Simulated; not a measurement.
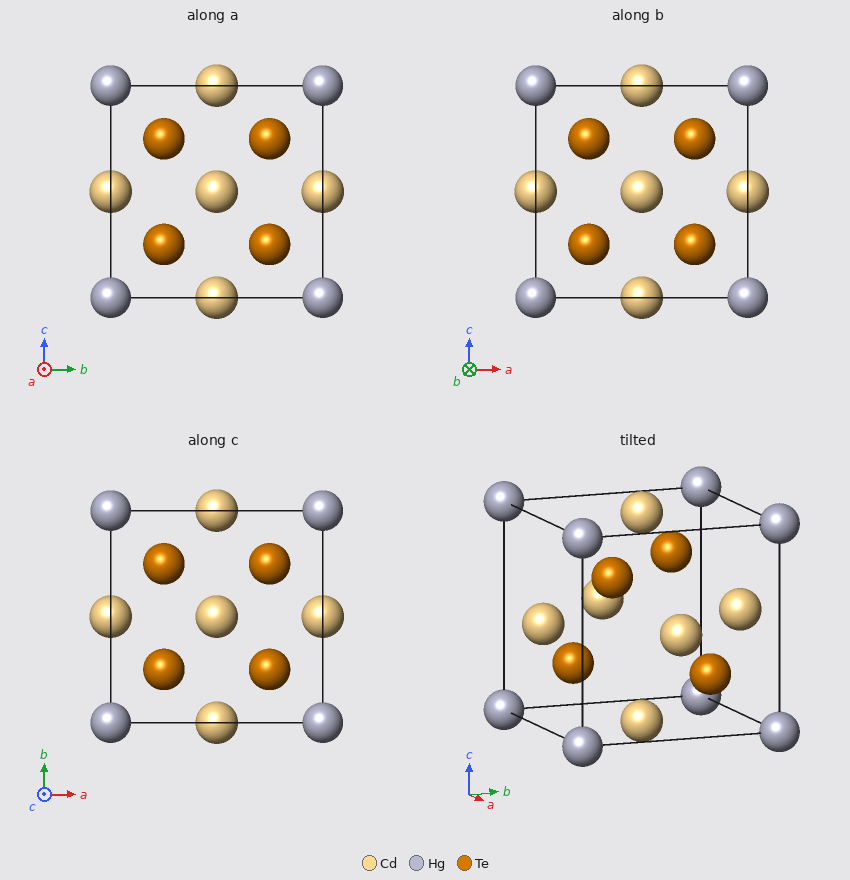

Spheres-only drawing of the structure, looking along the a axis, along the b axis, along the c axis and slightly off an axis. Thin lines show the conventional unit cell, with boundary atoms drawn in all their periodic places.

Lattice parameters: a = 6.6265 Å, b = 6.6265 Å, c = 6.6265 Å, α = 90.000°, β = 90.000°, γ = 90.000°.

> Convert the drawing into a CIF in P1 with every atom of the cell, with free fractional coordinates to two decimals.

```cif
data_structure
_symmetry_space_group_name_H-M 'P 1'
_symmetry_Int_Tables_number 1
_cell_length_a 6.6265
_cell_length_b 6.6265
_cell_length_c 6.6265
_cell_angle_alpha 90.000
_cell_angle_beta 90.000
_cell_angle_gamma 90.000
_cell_volume 290.97
loop_
_atom_site_label
_atom_site_type_symbol
_atom_site_fract_x
_atom_site_fract_y
_atom_site_fract_z
_atom_site_occupancy
Cd1 Cd 0.00 0.50 0.50 1
Cd2 Cd 0.50 0.00 0.50 1
Cd3 Cd 0.50 0.50 0.00 1
Hg1 Hg 0.00 0.00 0.00 1
Te1 Te 0.75 0.75 0.25 1
Te2 Te 0.75 0.25 0.75 1
Te3 Te 0.25 0.75 0.75 1
Te4 Te 0.25 0.25 0.25 1
```

Starting structure: a structure type filled with these elements by a generator (whether the compound takes this form wasn't checked). The atoms were relaxed in a fixed cell with DFT PBE, scalar-relativistic, plane waves, PAW.

Time and hardware: the PBE elastic-constant run behind this (8 atoms in its input) took 3 min of wall time on 4 threads of AMD EPYC 9R45 (Zen 5), with a peak memory of 1.7 GiB. The command was `dft run input.yaml --threads 4 --pin off --max-ram 8192MiB --backend cpu --events-out ev --progress --plain --runs-dir out`. The host was shared, and the program was a development build.
